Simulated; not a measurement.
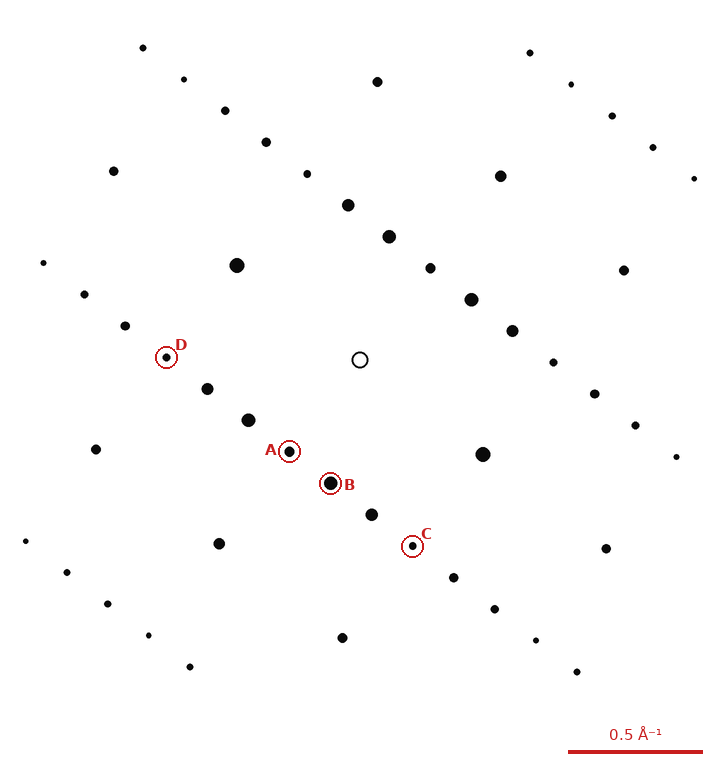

Computed electron diffraction pattern, 100 kV, single scattering only, B = 0.5 Å². The zone axis points towards the electron source and the pattern is seen from the source side.

Crystal: La, space group P6/mmm (No. 191), a = 5.96 Å, c = 3.64 Å (hexagonal axes). Structure: the input geometry of an electronic-structure calculation (not necessarily at equilibrium); the starting structure was generated, so it need not be a known form of this composition.

```
La
1.0
     5.95516    0.00000    0.00000
    -2.97758    5.15732    0.00000
     0.00000    0.00000    3.64007
La
3
Direct
  0.00000 0.00000 0.00000
  0.33333 0.66667 0.50000
  0.66667 0.33333 0.50000
```

Spot A is indexed -2 1 1 and spot B -2 0 1.

### Index the other marked spots.

C = −2A + 3B = -2 -2 1 (d = 1.378 Å). D = 4A − 3B = -2 4 1 (d = 1.378 Å).

### Give [uvw].

The cross product of A and B is parallel to [102]; every spot obeys hu + kv + lw = 0.

### What are the spacings of A and B and the angle between them?

d(A) = 2.305 Å, d(B) = 2.104 Å, and the angle is 24.1°.

Cost: the run behind this (3 atoms in its input) took 14 s (wall time) on one thread of Intel Xeon Platinum 8259CL (Skylake/Cascade Lake). Command: `dft run input.yaml --threads 1 --pin off --max-ram 3584MiB --backend cpu --events-out ev --progress --plain --runs-dir out`. The host was shared with other jobs. The program was a development build.
